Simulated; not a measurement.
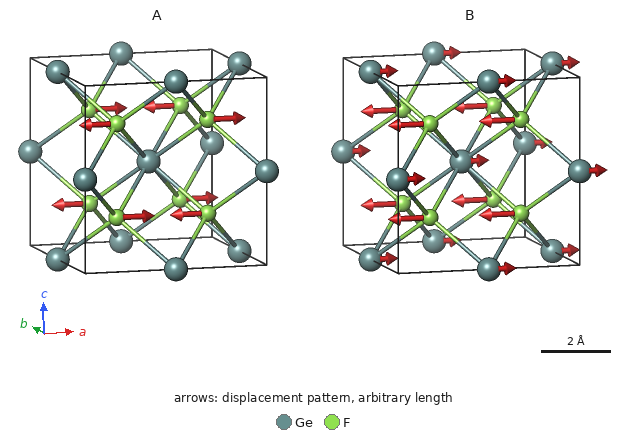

Modes of crystalline GeF$_{2}$ (a generated structure), space group Fm-3m (No. 225), at the zone centre (one member of each degenerate set). The red arrows give the relative displacements of the atoms. The picture is a ball-and-stick view of the conventional cell (4 times the calculation's cell), seen slightly off an axis. Lengths and directions refer to the drawn axes.

Level of theory: DFT PBE, scalar-relativistic, plane waves, PAW.

Frequencies are those without the non-analytic (LO–TO) term.

Which are infrared-active and which Raman-active?

A is T₂g, Raman-active by symmetry (251 cm⁻¹). B is T₁u, infrared-active by symmetry (121i cm⁻¹). The crystal has a centre of inversion, so no mode is both.

A run of the PBE phonon calculation behind this took 2.2 min of wall time on one thread of Intel Xeon Platinum 8259CL (Skylake/Cascade Lake), with a peak memory of 0.66 GiB. The host was shared, and the program was a development build.
